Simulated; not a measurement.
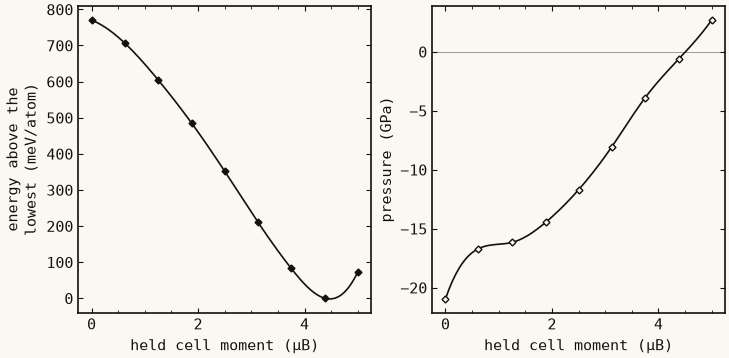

The picture above shows the energy above the lowest and pressure against held cell moment for MnPt, space group Pm-3m (No. 221) (cell built by us, not taken from a database).

Starting cell:
```
CELL_PARAMETERS angstrom
3.12411 0.00000 0.00000
0.00000 3.12411 0.00000
0.00000 0.00000 3.12411
ATOMIC_POSITIONS crystal
Mn 0.00000 0.00000 0.00000
Pt 0.50000 0.50000 0.50000
```

Computed with an electronic-structure code: fixed-spin-moment curve at fixed atoms: the total collinear moment of the cell is held, energies count from the lowest point of the curve, pressure is positive in compression; plane-wave DFT of a periodic cell. Level: PBE, collinear spin.

```csv
setting,value
cell charge,0 e
exact exchange fraction,0
potentials,PAW default
wave cutoff,420 eV
k mesh,14x14x14
occupation rule,Gaussian
occupation width,0.1 eV
```

Q: At which held cell moment is the energy above the lowest least?

A: The lowest computed point is at held cell moment 4.38 μB (0 meV/atom).

Q: How does the pressure vary with held cell moment?

A: It rises from −21.0 GPa at held cell moment 0.00 μB to 2.7 GPa at 5.00 μB, and changes sign near 4.50 μB.

Limits of the calculation: one run started without moments.

Run times: 9 timed runs behind this (PBE single point; inputs of 2 atoms) took 5.5 to 19 s of wall time each (median 12 s), on one thread of Arm Neoverse V1. Launch command: `dft run input.yaml --threads 1 --pin off --max-ram 2560MiB --backend cpu --events-out ev --progress --plain --runs-dir out`. The hosts were shared, and the program was a development build.
